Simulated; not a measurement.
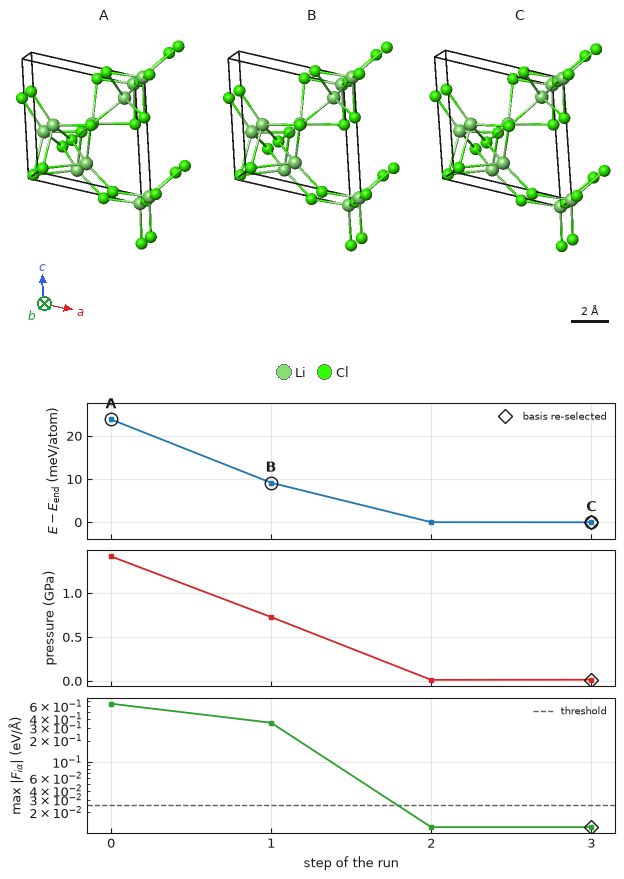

Frames of a relaxation of solid LiCl (a generated structure, set up in P1) (coarse preliminary run), marked on the history of the run. A ball-and-stick model of the cell of the calculation, reduced to other axes, seen from a free direction. Lengths and directions refer to the drawn axes.

The calculation used an electronic-structure code, DFT PBE, scalar-relativistic, plane waves, PAW.

Input file:
```yaml
crystal:
  lattice:
    - [3.5233019972, 3.5259462777, -4.7056024109]
    - [-3.6668407493, 3.8381422132, 4.8344695472]
    - [3.8032951779, -3.6694850298, 4.8098641512]
  atoms:
    - { symbol: Li, position: [0.0213755247, 0.1874116179, 0.4440846142] }
    - { symbol: Li, position: [0.734923093, 0.5742994263, 0.57604484] }
    - { symbol: Li, position: [-0.0194472406, -0.0061053939, 0.9898795445] }
    - { symbol: Li, position: [0.2745160161, 0.8344566876, 0.8367244234] }
    - { symbol: Li, position: [1.0045461791, 0.4298662034, 0.1775998251] }
    - { symbol: Cl, position: [0.3117564148, 0.3320108405, 0.3313613139] }
    - { symbol: Cl, position: [1.0012157972, 0.982272107, 0.6723778215] }
    - { symbol: Cl, position: [0.9870141748, 0.6396771477, 0.9648608406] }
    - { symbol: Cl, position: [0.6851474197, 0.0227056813, 0.0122256227] }
    - { symbol: Cl, position: [0.9989526212, 0.5034056821, 0.4948411542] }
basis:
  ecutwfc: 420
kpoints:
  mp_grid: { grid: [4, 4, 4] }
hamiltonian:
  xc: pbe
scf:
  occupations: { method: gaussian, width: 0.1 }
  lower_state_search: "off"
output:
  forces: true
  stress: true
  eigenvalues: true
relax:
  adjacent_minimum: "off"
  f_tol: 0.025
  max_steps: 60
  cell: { stress_tol: 0.25 }
```

Run as
```bash
dft run input.yaml --threads 1 --pin off --max-ram 2560MiB --backend cpu --events-out ev --progress --plain --runs-dir out
```

Q: What happens along the run?

A: The atom that moves furthest relative to the cell is Cl8 (0.15 Å along [−2 −2 −3]). By element the largest moves are Cl 0.15 Å, Li 0.12 Å. The volume changes by +6.2 %, with a 6.855 → 7.154 Å (+4.4 %), b 7.146 → 7.248 Å (+1.4 %), c 7.172 → 7.297 Å (+1.7 %), α 118.1° → 117.9°, β 93.1° → 94.4°, γ 116.9° → 117.3°. Some distances before and after: Li4–Cl9 2.095 → 2.296 Å, Li3–Cl9 2.198 → 2.380 Å, Li3–Cl8 2.555 → 2.391 Å, Li1–Cl6 2.332 → 2.467 Å. Among the angles between lasting bonds that change: Li2–Cl8–Li5 136.6° → 129.4°, Li2–Cl8–Li3 79.5° → 85.3°, Cl6–Li2–Cl10 114.0° → 119.5°. The space group stays P1 (No. 1). After 2 accepted moves (3 points after the start) the energy has fallen by 23.8 meV per atom. The largest force component goes from 0.65 to 0.012 eV/Å. The pressure goes from 1.42 to 0.02 GPa. At 1 point the geometry stayed and the basis and grid were re-selected for the new cell (energy shift of less than 0.05 meV per atom at most each time). Cost: 3.3 min on 1 thread of Arm Neoverse N1, with other jobs on the host, peak memory 0.57 GiB. Energy changes below include the shifts from bases selected anew. From step 0 to 1: Cl8 moves most (0.11 Å), volume +2.5 %, energy −14.7 meV per atom. From step 1 to 3: Li and Cl atoms move most (0.09 Å), volume +3.6 %, energy −9.2 meV per atom.

```
step  E − E(0), meV/atom  largest force component, eV/Å  pressure, GPa  volume, Å³/atom                      note
   0                0.00                         0.6512           1.42           25.994                          
   1              -14.67                         0.3538           0.73           26.646                          
   2              -23.81                         0.0124           0.01           27.599                          
   3              -23.83                         0.0124           0.02           27.599  same geometry, new basis
```
